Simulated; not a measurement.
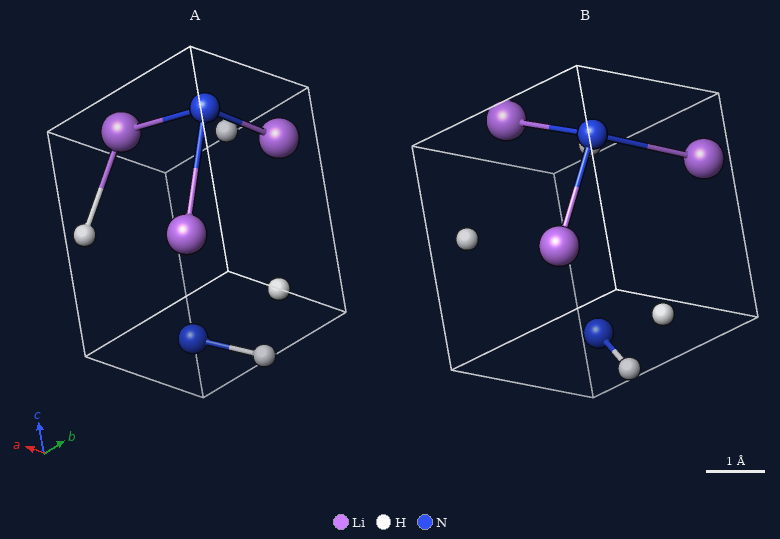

Two geometries of a crystal of Li$_{3}$H$_{3}$N$_{2}$ (built on the V3Cr3Si2-155 type type), drawn at one scale. One is the start of a relaxation, the other its converged end. The picture is a ball-and-stick view of the cell of the calculation, seen from a free direction.

Theory: DFT, PBEsol, plane waves, PAW. Set-up: plane-wave cutoff 420 eV; k-point mesh 6 × 6 × 6; occupations fermi dirac; smearing width 0.05 eV; no spin polarisation; cell and atoms relaxed; force threshold 0.01 eV/Å; at most 120 steps.

> Which one is relaxed?

Structure B is the relaxed one. Case: shaken. The energy falls by 2.924 eV per cell of the calculation in 18 accepted moves (22 points after the start). The largest force component goes from 5 to 0.006 eV/Å. The pressure goes from 9.92 to −0.01 GPa. The line search rejected the trial step at point 6 of the run, counted from 0. The SCF was repeated 3 times at an unchanged geometry on a basis and grid sized afresh for the cell, which shifted the energy by 59.1 meV per cell of the calculation at most. The largest move relative to the cell is that of an H atom, 0.79 Å along [3 −1 −1]. Largest moves by element: H 0.79 Å, Li 0.48 Å, N 0.42 Å. Cell: a 3.999 → 4.116 Å (+2.9 %), b 3.924 → 3.998 Å (+1.9 %), c 3.964 → 3.944 Å (−0.5 %), α 71.4° → 76.4°, β 71.1° → 76.3°, γ 71.6° → 84.5°. Volume +13.0 %. Among the contacts that change: H–N 1.315 → 2.074 Å, H–Li 1.535 → 2.184 Å, H–N 1.385 → 2.020 Å, Li–Li 2.167 → 2.661 Å. Near contacts open, among them: H–Li (1.54 → 2.18 Å), H–N (1.32 → 2.07 Å). Among the angles between lasting bonds that change: Li–H–Li 117.4° → 81.9°, N–Li–N 157.5° → 130.4°, Li–N–Li 99.9° → 78.0°. The space group stays P1 (No. 1).

The PBEsol relaxation behind this (8 atoms in its input) took 84 s (wall time) on 4 threads of Arm Neoverse V1, with a peak memory of 0.49 GiB. Command: `dft run input.yaml --threads 4 --pin off --max-ram 4608MiB --backend cpu --events-out ev --progress --plain --runs-dir out`. The host was shared, so the time is rough. The program was a development build.
